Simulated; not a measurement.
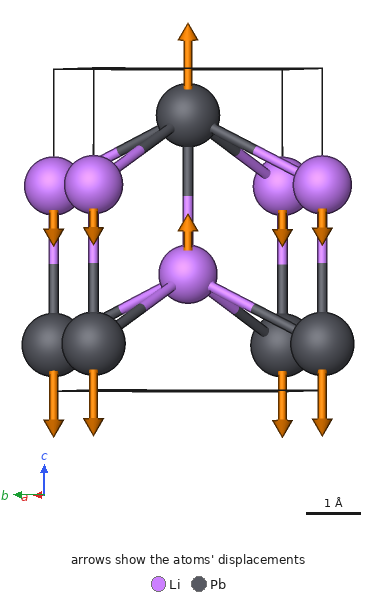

One vibrational mode of crystalline LiPb (a generated structure) at the zone centre. The orange arrows give the relative displacements of the atoms. A ball-and-stick model of the cell of the calculation, seen from a free direction.

The calculation used DFT PBE, scalar-relativistic, plane waves, PAW.

Input
```yaml
crystal:
  lattice:
    - [3.7326063941, 0.0, 0.0]
    - [0.0, 4.3389505971, 0.0]
    - [0.0, 0.0, 5.985133281]
  atoms:
    - { symbol: Li, position: [0.0, 0.0, 0.6377540424] }
    - { symbol: Li, position: [0.5, 0.5, 0.3622459576] }
    - { symbol: Pb, position: [0.0, 0.0, 0.1440019446] }
    - { symbol: Pb, position: [0.5, 0.5, 0.8559980554] }
basis:
  ecutwfc: 420
kpoints:
  mp_grid: { grid: [12, 12, 8] }
hamiltonian:
  xc: pbe
scf:
  occupations: { method: fermi_dirac, width: 0.15 }
output:
  eigenvalues: true
phonons:
  method: dfpt
  eigenvectors: true
  qmesh: [2, 2, 1]
  temperatures: { t_max: 1000, t_step: 100 }
  qpath:
    path:
      - [[0.0, 0.0, 0.0], [0.5, 0.0, 0.0], [0.5, 0.5, 0.0], [0.0, 0.5, 0.0], [0.0, 0.0, 0.0], [0.0, 0.0, 0.5], [0.5, 0.0, 0.5], [0.5, 0.5, 0.5], [0.0, 0.5, 0.5], [0.0, 0.0, 0.5]]
      - [[0.5, 0.0, 0.0], [0.5, 0.0, 0.5]]
      - [[0.0, 0.5, 0.0], [0.0, 0.5, 0.5]]
      - [[0.5, 0.5, 0.0], [0.5, 0.5, 0.5]]
    npoints: 8
```

Launched with:
```bash
dft run input.yaml --threads 1 --pin off --max-ram 3072MiB --backend cpu --events-out ev --progress --plain --runs-dir out
```

The frequencies depend somewhat on the k-mesh and the smearing.

Describe the mode and give its frequency.

This is the A_g mode at 76 cm⁻¹, optical level 3 of 9, counted from below, Raman-active by symmetry. All motion is along c; atoms of one kind move against one another, with no net shift of any sublattice; the kinetic energy is shared as Pb 99 %, Li 1 %.

Run time: the PBE phonon run behind this took 12 min of wall time on one thread of Intel Xeon 6975P-C (Granite Rapids), with a peak memory of 1.7 GiB. The host was shared, and the program was a development build.
